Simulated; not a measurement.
# armchair GaN nanoribbon (N = 9, H edges): bands under strain, part 2 of 4

Aim: is the armchair GaN nanoribbon (N = 9, H edges) a metal or a semiconductor?

DFT PBE, plane waves, PAW; relaxation of a wire's period (the session's first sound run).

So far: Set-up; The relaxed wire.

## 2. The relaxed wire (continued)

Relaxation path:

| step | energy less that of the first step (eV) | largest force component (eV/Å) | pressure (GPa) | volume (Å³) |
| --- | --- | --- | --- | --- |
| 1 | 0.0000 | 0.5324 | 0.24 | 872.84 |
| 2 | -0.0853 | 0.2401 | 0.12 | 874.38 |
| 3 | -0.0941 | 0.0504 | 0.08 | 875.65 |
| 4 | -0.0942 | 0.0208 | 0.07 | 875.79 |
| 5* | -0.0965 | 0.0211 | 0.08 | 875.79 |

Relaxation steps marked * repeat the geometry before them on a plane-wave basis chosen anew for their cell, so energy and pressure can jump there.

The run keeps the 4 symmetry operations that it works with, so distortions that break them were not tested.

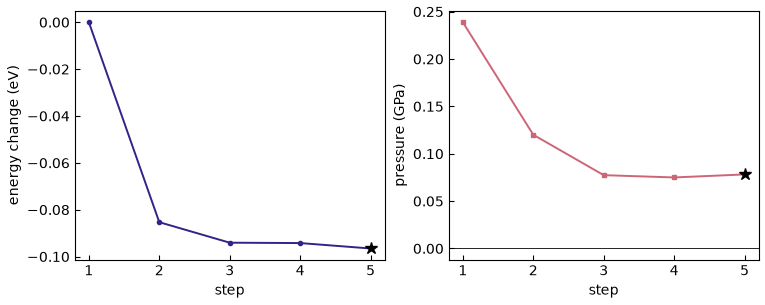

Energy and pressure along the relaxation. Stars mark steps on a basis chosen anew.

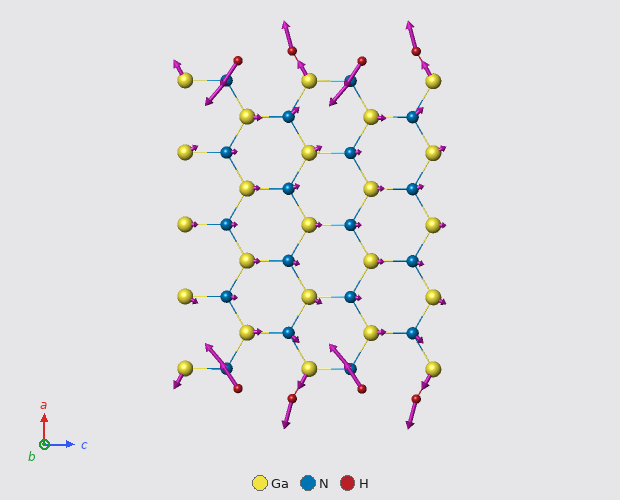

Displacements in the relaxation, exaggerated, measured against the changing cell; the longest in the cell stands for 0.07 Å. 1×1×2 cells are drawn. Some periodic images of atoms are drawn too.

| cell as run | before | after | change |
| --- | --- | --- | --- |
| c (Å) | 5.550 | 5.569 | +0.3 % |

The atoms that moved most (Å, along periodic axes as changes of fractional coordinates times the final cell, across vacuum about the mean position):

| atom | dx | dy | dz | length |
| --- | --- | --- | --- | --- |
| H11 | 0.063 | 0.000 | -0.041 | 0.075 |
| H12 | -0.063 | 0.000 | -0.041 | 0.075 |
| N10 | -0.056 | 0.000 | -0.048 | 0.074 |
| N6 | 0.056 | 0.000 | -0.048 | 0.074 |
| H22 | 0.070 | 0.000 | -0.019 | 0.072 |
| H21 | -0.070 | 0.000 | -0.019 | 0.072 |
| Ga1 | -0.039 | 0.000 | -0.022 | 0.045 |
| Ga5 | 0.039 | 0.000 | -0.022 | 0.045 |

The relaxed structure:

```cif
data_structure
_symmetry_space_group_name_H-M 'P 1'
_symmetry_Int_Tables_number 1
_cell_length_a 22.4670
_cell_length_b 7.0000
_cell_length_c 5.5687
_cell_angle_alpha 90.000
_cell_angle_beta 90.000
_cell_angle_gamma 90.000
_cell_volume 875.79
loop_
_atom_site_label
_atom_site_type_symbol
_atom_site_fract_x
_atom_site_fract_y
_atom_site_fract_z
_atom_site_occupancy
Ga1 Ga 0.21301 0.50000 0.99609 1
Ga2 Ga 0.35695 0.50000 0.00340 1
Ga3 Ga 0.50000 0.50000 0.00312 1
Ga4 Ga 0.64305 0.50000 0.00340 1
Ga5 Ga 0.78699 0.50000 0.99609 1
N6 N 0.21725 0.50000 0.32471 1
N7 N 0.35730 0.50000 0.33633 1
N8 N 0.50000 0.50000 0.33626 1
N9 N 0.64270 0.50000 0.33633 1
N10 N 0.78275 0.50000 0.32471 1
H11 H 0.17822 0.50000 0.41781 1
H12 H 0.82178 0.50000 0.41781 1
Ga13 Ga 0.28616 0.50000 0.50412 1
Ga14 Ga 0.42864 0.50000 0.50325 1
Ga15 Ga 0.57136 0.50000 0.50325 1
Ga16 Ga 0.71384 0.50000 0.50412 1
N17 N 0.28529 0.50000 0.83674 1
N18 N 0.42846 0.50000 0.83648 1
N19 N 0.57154 0.50000 0.83648 1
N20 N 0.71471 0.50000 0.83674 1
H21 H 0.15267 0.50000 0.85878 1
H22 H 0.84733 0.50000 0.85878 1
```

This step gave:

| Item | Value |
| --- | --- |
| cell length along the wire | 5.569 Å |

The cell's length comes to 5.569 Å with spin left out.

## 3. Bands of the perfect wire

This step: DFT PBE, plane waves, PAW; bands of a perfect wire.

At the relaxed period the bands are computed along the axis; those that cross an energy going forward count the channels that a perfect wire would open there.

Contents of input.yaml:

```yaml
crystal:
  lattice:
    - [22.467, 0.0, 0.0]
    - [0.0, 7.0, 0.0]
    - [0.0, 0.0, 5.5687312568]
  atoms:
    - { symbol: Ga, position: [0.213007817, 0.5, 0.996093947] }
    - { symbol: Ga, position: [0.356946104, 0.5, 0.003396755] }
    - { symbol: Ga, position: [0.5, 0.5, 0.003117988] }
    - { symbol: Ga, position: [0.643053896, 0.5, 0.003396755] }
    - { symbol: Ga, position: [0.786992183, 0.5, 0.996093947] }
    - { symbol: "N", position: [0.217252975, 0.5, 0.324709534] }
    - { symbol: "N", position: [0.357297439, 0.5, 0.336326377] }
    - { symbol: "N", position: [0.5, 0.5, 0.336259633] }
    - { symbol: "N", position: [0.642702561, 0.5, 0.336326377] }
    - { symbol: "N", position: [0.782747025, 0.5, 0.324709534] }
    - { symbol: H, position: [0.17822329, 0.5, 0.417806224] }
    - { symbol: H, position: [0.82177671, 0.5, 0.417806224] }
    - { symbol: Ga, position: [0.286155986, 0.5, 0.504118168] }
    - { symbol: Ga, position: [0.428643065, 0.5, 0.503246188] }
    - { symbol: Ga, position: [0.571356935, 0.5, 0.503246188] }
    - { symbol: Ga, position: [0.713844014, 0.5, 0.504118168] }
    - { symbol: "N", position: [0.285294498, 0.5, 0.836738103] }
    - { symbol: "N", position: [0.428455849, 0.5, 0.836482591] }
    - { symbol: "N", position: [0.571544151, 0.5, 0.836482591] }
    - { symbol: "N", position: [0.714705502, 0.5, 0.836738103] }
    - { symbol: H, position: [0.152674746, 0.5, 0.858780687] }
    - { symbol: H, position: [0.847325254, 0.5, 0.858780687] }
kpoints:
  mp_grid: { grid: [1, 1, 15] }
  band_path: { path: ["Γ", Z], npoints: 90 }
scf:
  occupations: { method: fermi_dirac, width: 0.05 }
hamiltonian:
  xc: pbe
output:
  dos: { e_range: [-5, 4] }
  write_potential: true
  write_density: true
  volumetric_format: npy
```

On the command line:

```bash
$ dft run input.yaml --threads 4 --pin off --max-ram 16384MiB --backend cpu --events-out ev --progress --plain --runs-dir out
```

Numbers of over 12 decimals in the logs are rounded to 6 here.

The log of the run:

```text
[...]
Crystal: 22 atoms, lattice volume = 875.789 Å³
Basis set: ecut = 420 eV, 17075 PW (Γ)
Bands: 105, of which v1, the nominal top of the filled ones, is band 83 counted from 1 (82 counted from 0)
Symmetry: 4 space group operations
[...]
k-points: 8 of 15 (time reversal used)
[...]
SCF iter   1: F=—  HF=-37568.090361 eV  |F-HF|=—  |Δ(HF+E_count)|=         —  Δρ=2.19e-3  dr2=3.45e-2  ethr=1.77e-3  ⟨swp⟩=6.0  Hψ=3587  notcnv=0  defer=8
[...]
SCF iter   8: F=-37568.110890 eV  HF=-37568.110890 eV  |F-HF|=3.46e-8  |Δ(HF+E_count)|=   3.99e-7  Δρ=2.02e-6  dr2=3.27e-8  ethr=6.02e-11  ⟨swp⟩=11.8  Hψ=3530  notcnv=0
SCF 1 converged in 8 iterations: F = -37568.110890 eV  dr2 = 3.27e-8
[...]
NSCF: frozen V_eff on 91 k-points
WARN: The output density's exchange-correlation potential varies sharply where the density is thin. Do not read a vacuum level from v_tot or v_xc, or from such a field of the output density. On a cell that repeats whose density bears no net charge and no dipole along the vacuum's axis use v_es (v_loc + v_h of the components); under efield.dipole_correction with no amplitude use v_es + v_field, which holds any externa [...]
SCF converged after 8 iterations
Free energy (F): -37568.110890 eV
[...]
Internal energy: -37568.110890 eV  (E = F + TS)
E sigma→0 (E₀):  -37568.110890 eV
Fermi energy:    -0.562874 eV
[...]
--- Band table (eV; the first three rows and the last of 8) ---
  k-point 0: bands = [... 79 lower, -2.0581, -1.9337, -1.8538, -1.8079, 0.6323, 1.4321, 2.2892, 2.7019, ... 18 higher]
  k-point 1: bands = [... 79 lower, -2.0938, -1.9637, -1.8639, -1.8295, 0.6883, 1.4532, 2.2900, 2.7000, ... 18 higher]
  k-point 2: bands = [... 79 lower, -2.1896, -2.0513, -1.8924, -1.8922, 0.8415, 1.5189, 2.2957, 2.6931, ... 18 higher]
  k-point 7: bands = [... 79 lower, -2.6036, -2.3724, -2.2515, -2.1406, 2.1713, 2.4443, 2.4891, 2.5977, ... 18 higher]
```

Wall time 3 min (4 threads of Arm Neoverse V2, shared host); peak memory 4.7 GiB.

Numbers from this step:

```
band gap : 2.440 eV
```

Electronic bands along the path, in eV, zero at the Fermi level; v1 is the highest filled band, c1 the lowest empty one:

| point | v4 | v3 | v2 | v1 | c1 | c2 | c3 | c4 |
| --- | --- | --- | --- | --- | --- | --- | --- | --- |
| Γ | -1.50 | -1.37 | -1.29 | -1.25 | 1.20 | 2.00 | 2.85 | 3.26 |
| Z | -2.10 | -1.78 | -1.71 | -1.58 | 2.86 | 2.89 | 3.11 | 3.16 |

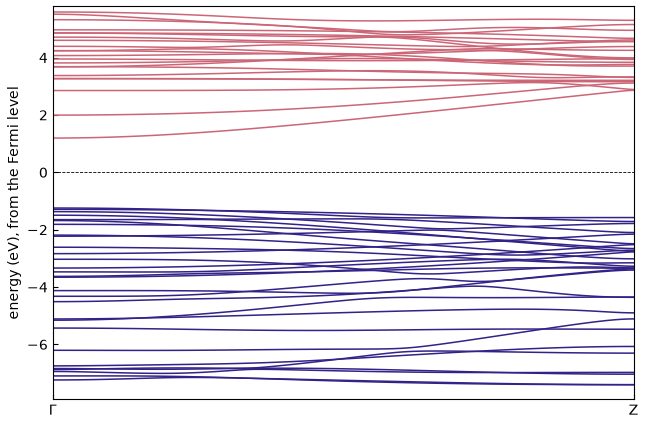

Electronic bands along the path; lines of filled and empty bands in two colours.

The gap is 2.44 eV, with spin left out.

The path shows a direct gap of 2.44 eV (valence top at Γ, conduction bottom at Γ).

[end of part 2 of 4]

[Logs are printed without paths, hosts, clocks, repeated set-up lines and the standing remarks that a program may print on its own settings, such as how far it seeks lower states.]

[Hosts, paths, dates, database ids (printed as entryN), source tags and the programs' standing remarks are cut or masked in the printed files.]
